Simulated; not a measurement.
**Single-point calculation of Sr32O31H (charge −1) (part 2 of 2)**

The same run, continued: Sr32O31H (defect cell, 64 atoms in the cell, total charge −1); DFT, HSE06, PAW, plane waves; cutoff 420 eV, 1×1×1 k-mesh, Fermi–Dirac smearing of 0.01 eV.

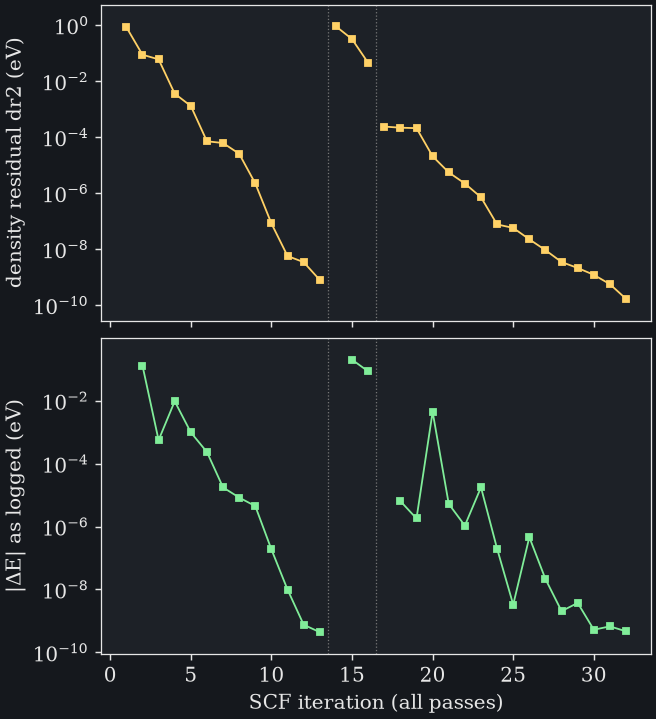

Fig. 1: Convergence of the self-consistent field: density residual dr2 and size of the energy change against the SCF iteration. The run starts with a semilocal functional; after that each stretch between dotted lines is one SCF of the hybrid functional between two exact rebuilds of the exchange operator by the outer loop. Early passes are stopped at a loose threshold. The passes take 13, 3 and 16 iterations.

```
hybrid outer 2: dexx = +1.537e-6 eV, tail = 2.55e-8 eV, Δε = 7.68e-4 eV (about 2.45e-5 eV left of the loop's levels), ΔF = 1.02e-3 eV/Å (tail 1.46e-4)
WARN: the filled states extend beyond the cell (their overlap across the Brillouin zone is 0.089, against 0 in a metal and nearly 1 for localised states). With one k-point a hybrid's gap, moments and forces can then be wrong. Use a denser k-mesh, or a larger cell for a defect
NSCF: frozen V_eff on 1 k-points
hybrid SCF converged: 2 outer / 25 inner (+13 warm-up), last move |dexx| = 1.54e-6 eV, tail = 2.55e-8 eV
Stability not checked: this state was not tested for a lower state beside it, because the functional holds exact exchange (a hybrid, or Hartree-Fock), whose exchange loop this test does not read (fock_operator; see scf.lower_state_search)
Free energy (F): -131176.155075 eV
Harris-Foulkes:  -131176.155075 eV  (|F-HF|=1.16e-10)
Internal energy: -131176.155073 eV  (E = F + TS)
E sigma→0 (E₀):  -131176.155074 eV
Entropy (-TS):   -0.000002 eV (-0.000 meV/atom)
Fermi energy:    12.054461 eV
--- Per-component energies (eV) ---
  E_band       = -2685.307469
  E_kinetic    = 13442.323364
  E_local      = -27543.639018  (includes V_loc(G=0)·N_el)
  E_nonlocal   = 7909.210207
  E_hartree    = 7527.470630
  E_xc         = -6340.599407
  E_vxc        = -6555.327181  (∫ρ·V_xc dr)
  E_exx        = -1358.982510  (= α·E_x^exact, valence–valence)
  E_paw        = -91429.010446  (= ΣΔE_a)
  E_vpaw       = -2274.925013  (= ΣTr[D̂ρ^β])
  E_aug_tail   = 0.072995  (compensation charges beyond the density's cutoff)
  E_ewald      = -33370.269949
  E_core_change = -12.730942  (= ΣΔE_core)
  E_smearing   = -0.000002  (= −TS)
  E_closure    = 0.000002  (closes the sum)
  E_deformation_potential = -18.903082  (in the stress; not in F)
  Σ components = -131176.155075   (vs F -131176.155075, Δ=-2.91e-11)
--- Forces (eV/Å), atoms counted from 1 ---
  atom   1  O      0.00219816     0.00297836    -0.00997694
  atom   2  O      0.00293551    -0.00026270    -0.00301067
  atom   3  O     -0.00173214     0.00554469     0.00079587
  atom   4  O     -0.00052888     0.00598894    -0.00337768
  atom   5  O      0.00015395    -0.00118824    -0.00350003
  atom   6  O     -0.00169737     0.00088772    -0.00133146
  atom   7  O      0.00648979    -0.00012206    -0.00084415
  atom   8  O     -0.01847643    -0.01082549     0.00859939
  atom   9  O     -0.03329747    -0.02962353     0.03111043
  atom  10  O     -0.01203915     0.01037668     0.00156882
  atom  11  O     -0.01775134     0.01557296     0.00355442
  atom  12  O     -0.00028800    -0.00241593     0.00415594
  atom  13  O      0.00725191    -0.01174396     0.00002778
  atom  14  O      0.00182943     0.01626713     0.00431264
  atom  15  O      0.02040718     0.03148407    -0.01853732
  atom  16  O     -0.00444956    -0.00377182    -0.01242491
  atom  17  O     -0.00808688     0.00024441     0.00767485
  atom  18  O     -0.02529688     0.02484092    -0.03183901
  atom  19  O     -0.00613421    -0.00130726     0.00849057
  atom  20  O      0.01295616    -0.00399521    -0.01385160
  atom  21  O      0.01369232    -0.00011188     0.00310822
  atom  22  O      0.00953517     0.00016162    -0.00913185
  atom  23  O      0.03189490    -0.02706290     0.02709459
  atom  24  O      0.02130003    -0.03303034    -0.02688471
  atom  25  O     -0.00243610    -0.01426618     0.01347531
  atom  26  O     -0.00507248     0.01419001    -0.00327175
  atom  27  O     -0.02596051     0.02686023     0.03662867
  atom  28  O     -0.00124244    -0.01517132    -0.00460557
  atom  29  O     -0.00311804    -0.00990025     0.01090678
  atom  30  O     -0.00529984     0.00273454    -0.00295726
  atom  31  O     -0.00606938     0.00975930     0.01531418
  atom  32  H     -0.00159263     0.00155786    -0.00204217
  atom  33  Sr    -0.00269882    -0.00923398    -0.00709135
  atom  34  Sr     0.02724648    -0.01519738    -0.00089630
  atom  35  Sr     0.02361604    -0.00710968    -0.00940889
  atom  36  Sr     0.03755380    -0.00739645     0.00205208
  atom  37  Sr    -0.00005481     0.00348486     0.01216921
  atom  38  Sr    -0.02543663     0.01204247     0.01235010
  atom  39  Sr    -0.02434757     0.00162032     0.01524525
  atom  40  Sr    -0.03926389    -0.00037693     0.00199992
  atom  41  Sr     0.00412422     0.02319081    -0.00726758
  atom  42  Sr     0.00043230     0.03683685    -0.00256906
  atom  43  Sr     0.00986072    -0.03090935     0.00328004
  atom  44  Sr     0.00665917    -0.03582969     0.00301446
  atom  45  Sr     0.00143366     0.00185393    -0.00830829
  atom  46  Sr    -0.00824051     0.02913514    -0.00891725
  atom  47  Sr     0.01610708    -0.00289993     0.00341005
  atom  48  Sr     0.01638675    -0.02405628     0.00088114
  atom  49  Sr    -0.01522106    -0.00626482     0.03057512
  atom  50  Sr     0.00376129     0.01721137    -0.02856572
  atom  51  Sr    -0.00060306    -0.00646482     0.03180910
  atom  52  Sr     0.00312975     0.00316275    -0.04054643
  atom  53  Sr    -0.00513382    -0.00996055     0.00140944
  atom  54  Sr     0.00680477     0.00482700     0.00035261
  atom  55  Sr    -0.01084787     0.00280736     0.02372288
  atom  56  Sr     0.00871159     0.00654226    -0.02442746
  atom  57  Sr     0.03653620     0.03126985     0.02518866
  atom  58  Sr     0.02316757     0.02153831    -0.01059177
  atom  59  Sr     0.01699282     0.00420470     0.01645922
  atom  60  Sr     0.00371357    -0.01943150    -0.02205042
  atom  61  Sr    -0.00596816     0.02537694     0.01731333
  atom  62  Sr    -0.02126196     0.00598700    -0.02307947
  atom  63  Sr    -0.01114497    -0.02472183    -0.00216083
  atom  64  Sr    -0.02613267    -0.03589088    -0.03461376
  max |Σ_I F_I| component: 4.33e-5 eV/Å
--- Charged-cell corrections in eV (Makov–Payne, q = -1.000 e, ε = 14.500) ---
  F (periodic)     = -131176.155075  (uncorrected; the corrections below are reported, never added to it)
  E_corr1          = +0.137507  (monopole, q²α_M/2εL)
  F Makov-Payne    = -131176.017567  (F + E_corr1; no measured alignment; for a localised charge, not one spread in a band: unchecked)
--- Band table (eV) ---
  k-point 0: bands = ["-27.2504", "-27.2122", "-27.2111", "-27.2067", "-27.1848", "-27.1842", "-27.1283", "-27.0955", "-27.0948", "-27.0717", ... 108 levels left out ..., "-7.6558", "-7.6500", "-7.6490", "-7.6247", "-7.6245", "-7.6159", "-7.6132", "-7.6131", "-7.5679", "-7.5677", "-7.5625", "-7.5500", "-7.5495", "-7.3351", "-7.3347", "-7.3297", "-7.2907", "-7.2218", "-7.2130", "-7.2130", "-7.1763", "-7.1761", "-7.1130", "-7.0736", "-7.0735", "-7.0408", "-6.9989", "-6.9987", "-6.9887",
      "-6.9788", "-6.9786", "-6.9650", "-6.9545", "-6.9542", "-6.8657", "-6.8518", "-6.8517", "-6.7909", "-6.7569", "-6.7566", "-6.6802", "4.7253", "4.9572", "4.9664", "4.9673", "5.0003", "5.2416", "5.2418", "5.2600", "5.3255", "5.3260", "5.3403", "5.3436", "5.3438", "5.3820", "5.3825", "5.3921", "5.4447", "5.6028", "5.6031", "5.6246", "5.6258", "5.6263", "5.7529", "5.7562", "5.7565", "5.7568", "5.7725", "5.7852",
      "5.7853", "5.8669", "5.8673", "5.8825", "5.8906", "5.8911", "5.9090", "5.9100", "5.9106", "5.9164", "5.9295", "5.9297", "5.9523", "5.9640", "5.9640", "5.9858", "5.9861", "5.9882", "6.0098", "6.0103", "6.2006", "6.2826", "6.2829", "6.2998", "6.3032", "6.3148", "6.3152", "6.3390", "6.3397", "6.3401", "6.3561", "6.3648", "6.3650", "6.3755", "6.3760", "6.4023", "6.4025", "6.4204", "6.4206", "6.4310",
      "6.4311", "6.4370", "6.4536", "6.4609", "6.4617", "6.4659", "6.4697", "6.4699", "6.5121", "6.5130", "6.5138", "6.5272", "6.5304", "6.5310", "6.5442", "6.5485", "6.5722", "6.5733", "6.6392", "6.6398", "6.6481", "6.6484", "6.6498", "6.6805", "6.7269", "6.7272", "11.9279", "12.1863", "12.1898", "12.6654", "12.7039", "12.7051", "12.9866", "12.9876", "13.0729", "13.4326", "13.6597", "13.6646", "13.6672", "13.7482",
      "13.7543", "13.7558", "13.8577", "13.8585", "13.8710", "14.0937", "14.1133", "14.1168", "14.1997", "14.2020", "14.2175", "14.4028", "14.4031", "14.4871", "14.5091", "14.6358", "14.6363", "14.6880", "14.7836", "14.7845", "14.8657", "14.9712", "15.1475", "15.1488", "15.1896", "15.2189", "15.2197", "15.3770", "15.3772", "15.4617", "15.5799", "15.5804", "15.6329", "15.6363", "15.7037", "15.7488", "15.8165", "15.8249", "15.8275", "15.8325",
      "15.8696", "15.8707", "15.8748", "15.8762", "16.0391", "16.0825", "16.0837", "16.1652", "16.2311", "16.2478", "16.2487"]
--- Löwdin populations: 64 sites ---
  site symbol       q [e]
     0      O      7.3904
     1      O      7.3861
     2      O      7.3861
     3      O      7.3908
     4      O      7.3904
     5      O      7.3904
     6      O      7.3861
     7      O      7.3882
     8      O      7.3867
     9      O      7.3882
    10      O      7.3874
    11      O      7.3882
    12      O      7.3874
    13      O      7.3881
    14      O      7.3865
    15      O      7.3881
    16      O      7.3882
    17      O      7.3866
    18      O      7.3875
    19      O      7.3882
    20      O      7.3882
    21      O      7.3873
    22      O      7.3866
    23      O      7.3865
    24      O      7.3875
    25      O      7.3874
    26      O      7.3867
    27      O      7.3882
    28      O      7.3882
    29      O      7.3881
    30      O      7.3881
    31      H      1.6517
    32     Sr      8.3310
    33     Sr      8.3296
    34     Sr      8.3296
    35     Sr      8.3441
    36     Sr      8.3310
    37     Sr      8.3296
    38     Sr      8.3296
    39     Sr      8.3441
    40     Sr      8.3296
    41     Sr      8.3441
    42     Sr      8.3296
    43     Sr      8.3442
    44     Sr      8.3310
    45     Sr      8.3296
    46     Sr      8.3310
    47     Sr      8.3296
    48     Sr      8.3296
    49     Sr      8.3296
    50     Sr      8.3441
    51     Sr      8.3441
    52     Sr      8.3310
    53     Sr      8.3310
    54     Sr      8.3296
    55     Sr      8.3296
    56     Sr      8.3313
    57     Sr      8.3310
    58     Sr      8.3309
    59     Sr      8.3310
    60     Sr      8.3309
    61     Sr      8.3310
    62     Sr      8.3309
    63     Sr      8.3313
  spilling = 0.021007 (of n_electrons = 508.000000)
```

## Summary

| quantity | value |
| --- | --- |
| outcome | converged |
| electrons treated | 508 |
| free energy | −131176.1551 eV |
| Fermi energy | 12.054 eV |
| largest force (length of the vector) | 0.056 eV/Å |
| wall time | 7.9 min (CPU time 61 min) |
| peak memory | 5.9 GiB |

Warnings of the run: the gap may close elsewhere in the zone. The k-point mesh may be coarse for a cell of this size, so the results may not be converged.
